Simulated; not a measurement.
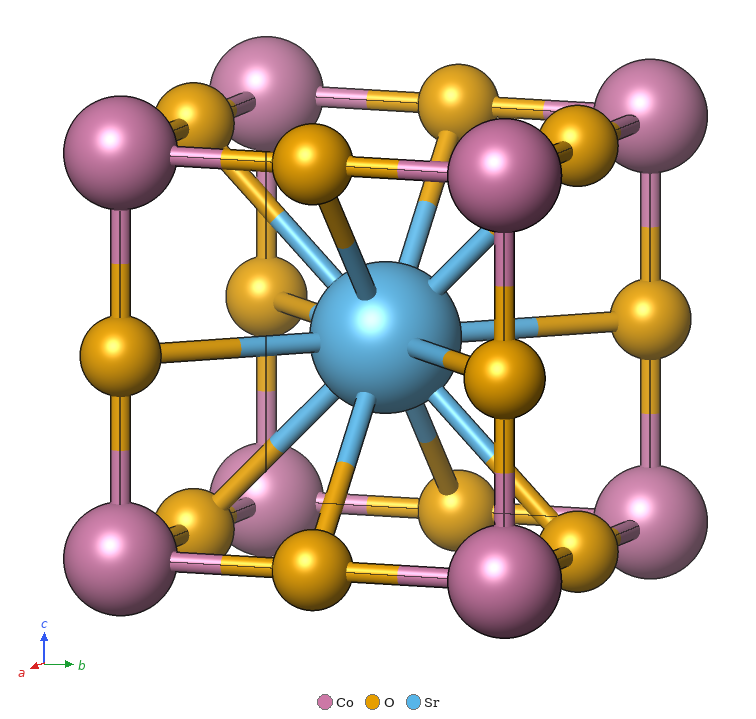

The crystal in a ball-and-stick representation, seen slightly off an axis. The wireframe shows the simulation cell.

```yaml
crystal:
  lattice:
    - [3.90214, 0.00000, 0.00000]
    - [0.00000, 3.90214, 0.00000]
    - [0.00000, 0.00000, 3.90214]
  atoms:
    - { symbol: Co, position: [0.00000, 0.00000, 0.00000] }
    - { symbol: O, position: [0.50000, 0.00000, 0.00000] }
    - { symbol: O, position: [0.00000, 0.50000, 0.00000] }
    - { symbol: O, position: [0.00000, 0.00000, 0.50000] }
    - { symbol: Sr, position: [0.50000, 0.50000, 0.50000] }
```

Level of theory and settings: DFT, PAW plane waves, PBE+U, E_cut = 420 eV, k-points on a 6×6×6 grid, Fermi-Dirac smearing of 0.1 eV, U_eff = 5.85 eV on Co d, collinear spins. The state is ferrimagnetic.

### What charge does Bader's analysis assign to each element?

Sr +1.60 e; Co +1.52 e; O -1.04 e.

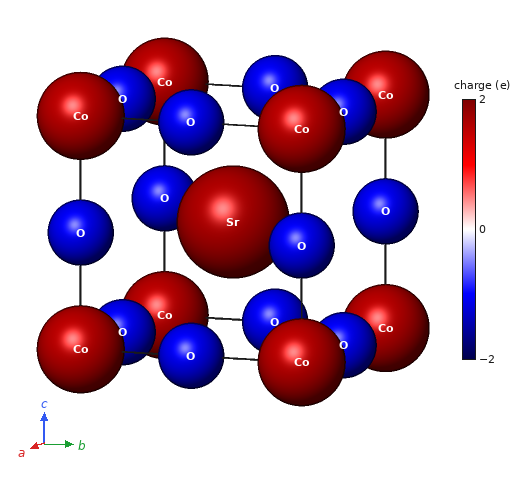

The atoms coloured by those charges.

Note that this is a generated cell, made by putting these elements into a known structure type (the compound may or may not exist in this form), and that it hasn't been relaxed. It went into a calculation with the program.

Cost: the run behind this (5 atoms in its input) took 2.4 min (wall time) on one thread of Intel Xeon Platinum 8259CL (Skylake/Cascade Lake). Command: `dft run input.yaml --threads 1 --pin off --max-ram 2560MiB --backend cpu --events-out ev --progress --plain --runs-dir out`. The host was shared with other jobs. The program was a development build.
